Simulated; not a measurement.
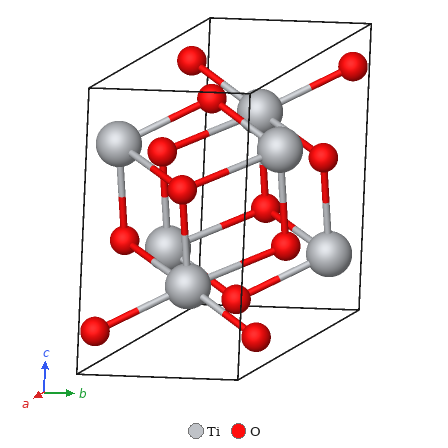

System: TiO₂, space group C2/m (No. 12) (cell built by us, not taken from a database). The picture shows the conventional cell.

The given structure:
```cif
data_structure
_symmetry_space_group_name_H-M 'P 1'
_symmetry_Int_Tables_number 1
_cell_length_a 4.7391
_cell_length_b 4.7391
_cell_length_c 5.1599
_cell_angle_alpha 99.651
_cell_angle_beta 99.651
_cell_angle_gamma 36.755
_cell_volume 68.25
loop_
_atom_site_label
_atom_site_type_symbol
_atom_site_fract_x
_atom_site_fract_y
_atom_site_fract_z
_atom_site_occupancy
Ti1 Ti 0.27337 0.27337 0.26246 1
Ti2 Ti 0.72663 0.72663 0.73754 1
O1 O 0.64294 0.64294 0.38061 1
O2 O 0.13900 0.13900 0.88441 1
O3 O 0.35706 0.35706 0.61939 1
O4 O 0.86100 0.86100 0.11559 1
```

How it was computed, with an electronic-structure code: infrared-active and silent optical phonons at the zone centre of an insulator with atoms at rest in the given cell, intensity summed over the level, zero macroscopic field, imaginary frequencies are negative; PAW. Level: PBE with D3(BJ), no spin polarisation.

- wave cutoff: 420 eV
- k mesh: 8×8×6
- occupations: fixed
- pressure: 0 GPa

Describe the result: the infrared spectrum of the zone-centre phonons.

The strongest infrared line is at 215.9 cm⁻¹, followed by 212.6 (88 % of it), 418.6 (32 % of it) and 491.5 (19 % of it).

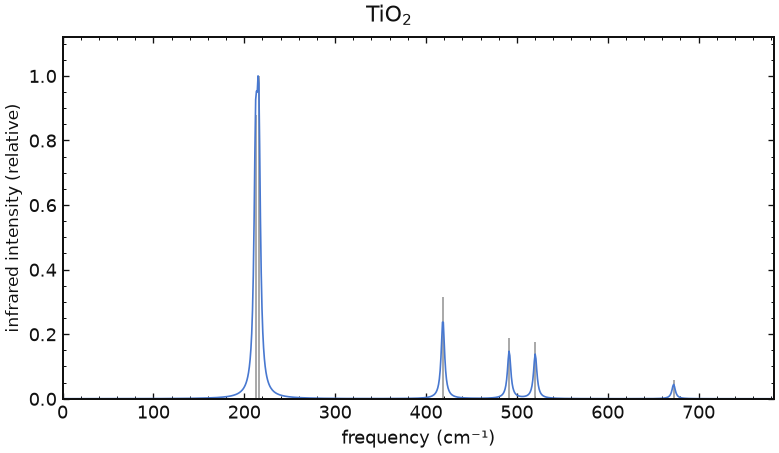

Lines are broadened by Lorentzians of 4.5 cm⁻¹ full width; the spectrum is scaled to its strongest line. These are zero-field (TO) frequencies; inactive modes don't show.

Run time: the PBE+D3(BJ) phonon run behind this took 11 min of wall time on one thread of Arm Neoverse V2, with a peak memory of 1.8 GiB. Launch command: `dft run input.yaml --threads 1 --pin off --max-ram 2560MiB --backend cpu --events-out ev --progress --plain --runs-dir out`. The host was shared, and the program was a development build.
